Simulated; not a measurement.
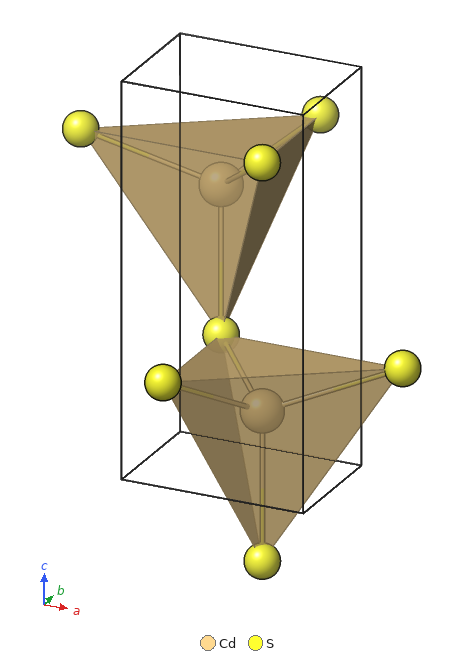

Shown here is a polyhedral view of the crystal, taken slightly off an axis. One conventional unit cell is framed, with atoms on its boundary repeated. Some neighbours outside the box are added.

CdS, space group P6_3mc (No. 186), a = 4.20 Å, b = 4.20 Å, c = 6.82 Å, α = 90.00°, β = 90.00°, γ = 120.00°.

Electronic-structure method: DFT HSE06, scalar-relativistic, plane waves, PAW. Parameters: plane waves up to 420 eV, a 6×6×4 k-point mesh, Gaussian smearing of 0.02 eV, no spin polarisation.

Metal or not?

A semiconductor at this level, with a gap of 2.12 eV, direct.

Would the cell expand or shrink if it could?

The computed pressure is -1.2 GPa (stretched: it would shrink).

The structure comes from a structure type filled with these elements by a generator (whether the compound takes this form wasn't checked). Earlier steps of the study may have refined or changed the cell and positions. An electronic-structure calculation with the program was run on it.

Timing: the HSE06 single point behind this (4 atoms in its input) took 17 min of wall time on one thread of Arm Neoverse V2, with a peak memory of 2.3 GiB. The host was shared, so the time is rough. The program was a development build.
